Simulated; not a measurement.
Input of the run:

```
crystal:
  lattice:
    - [0.0, 4.063239, 0.0]
    - [4.063239, 0.0, 0.0]
    - [2.031619, 2.031619, -6.776735]
  atoms:
    - { symbol: O, position: [0.136, 0.136, 0.728] }
    - { symbol: O, position: [0.864, 0.864, 0.272] }
    - { symbol: Hg, position: [0.0, 0.0, 0.0] }
    - { symbol: K, position: [0.343, 0.343, 0.314] }
    - { symbol: K, position: [0.657, 0.657, 0.686] }
  symmetry: { tolerance: 0.0003 }
kpoints:
  mp_grid: { grid: [7, 7, 7], shift: [0, 0, 0] }
  band_path:
    path:
      - [0.0, 0.0, 0.0]
      - [0.5, 0.5, 0.5]
      - [0.5, 0.5, 0.25]
      - [0.0, 0.5, 0.0]
      - [0.0, 0.0, 0.0]
      - [0.0, 0.0, -0.5]
      - [0.0, 0.455062, -0.272469]
      - [0.0, 0.544938, 0.272469]
      - [0.0, 0.0, 0.0]
      - [0.5, 0.5, 0.5]
      - [0.455062, 0.544938, 0.5]
    npoints: 6
magnetization:
  spin_polarized: false
scf:
  occupations: { method: fermi_dirac, width: 0.0331 }
  lower_state_search: "off"
  max_iter: 200
hamiltonian:
  pseudopotentials: { kind: paw }
  xc: pbe
basis:
  ecutwfc: 420
  fft_grid_basis: typed
output:
  forces: true
  stress: true
  eigenvalues: true
  bader: true
  populations: true
  elf: true
  write_potential: true
  volumetric_format: npy
  dos:
    e_range: [-12, 8]
    de: 0.05
    projected: { site_lists: { Hg: [Hg], K: [K], O: [O] } }
checkpoint:
  read: saved_state
```

Predict the main features of the band structure. The path is Γ–X–P–N–Γ–M–S–S0–Γ–X–R.

A semiconductor. The gap along this path is 2.23 eV and indirect, from the valence-band top at M to the conduction-band bottom at N; the smallest direct gap is 2.45 eV, at N. Two bands meet at the valence-band top at M: it is doubly degenerate (spin aside). The top valence band spans 0.2 eV and the lowest conduction band 1.7 eV; the flat valence band points to heavy, poorly mobile holes. The direct gaps are 3.96 eV at M, 2.49 eV at S0 and 3.17 eV at R.

The structure was built from a prototype or by substitution, so it need not be a known phase. The atoms aren't at rest in this cell (largest force 3.9 eV/Å), so the relaxed material can differ. The cell is at 7 GPa in this functional. Spin-orbit coupling is left out, which matters for Hg.

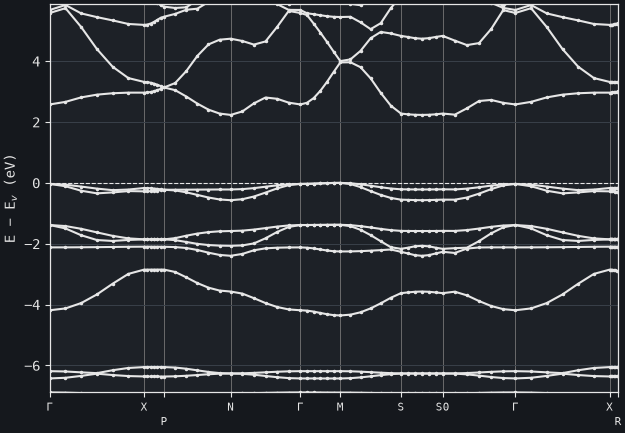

Band structure. Energies are counted from the top of the valence band. The path runs straight from each named point to the next. The path has few k points, so lines between them are rough.

(Drawn from a calculation with the program.)

The run behind this (5 atoms in its input) took 26 s of wall time on one thread (processor not recorded). The program was a development build.
